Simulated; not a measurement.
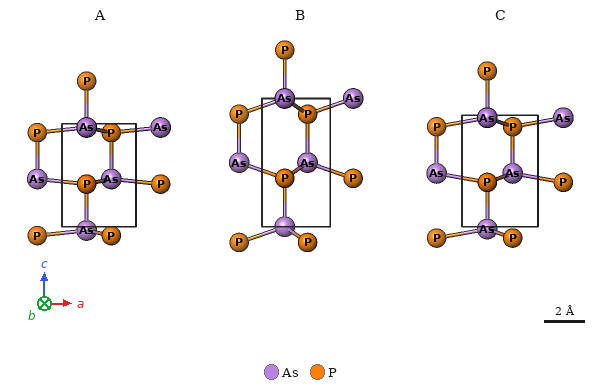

3 geometries from one relaxation of crystalline AsP (built on the BeO-186 type type), in shuffled order. Style: ball-and-stick. Shown: the cell of the calculation, along the b axis.

Method: DFT, PBEsol, plane waves, PAW. Settings: plane-wave cutoff 420 eV; k-point mesh 6 × 6 × 4; occupations fermi dirac; smearing width 0.03 eV; no spin polarisation; cell and atoms relaxed; force threshold 0.01 eV/Å; at most 120 steps.

Put them in the order of the run, from the start to the converged end.

Answer. B, C, A. They are steps 0, 4, 12, at +181 meV per atom, +52.1 meV per atom relative to the last. The energy falls by 181 meV per atom in 10 accepted moves (12 points after the start). Largest force component: 0.23 eV/Å at the start, under 0.0001 eV/Å at the end. Pressure: 3.72 GPa at the start and 0.00 GPa at the end. At 2 points the geometry stayed and the basis and grid were re-selected for the new cell (energy shift of 0.8 meV per atom at most each time). The largest moves relative to the cell, 0.19 Å, are those of As and P atoms. Largest moves by element: P 0.19 Å, As 0.19 Å. The drawn cell changes as follows: a = b 4.033 → 4.364 Å (+8.2 %), c 6.550 → 5.260 Å (−19.7 %); the volume changes by −6.0 %. Among the contacts that change: As–P 4.080 → 2.893 Å, As–P 2.471 → 2.367 Å, As–P 2.463 → 2.533 Å. Among the angles between lasting bonds that change: As–P–As 109.1° → 96.0°, P–As–P 109.1° → 96.0°, P–As–P 109.9° → 118.9°. The space group stays P6_3mc (No. 186).

Timing: a run of the PBEsol relaxation behind this (4 atoms in its input) needed 48 s of wall time on 2 threads of Arm Neoverse N1, with a peak memory of 0.35 GiB. The command was `dft run input.yaml --threads 2 --pin off --max-ram 2211MiB --backend cpu --events-out ev --progress --plain --runs-dir out`. The host was shared with other jobs. The program was a development build.
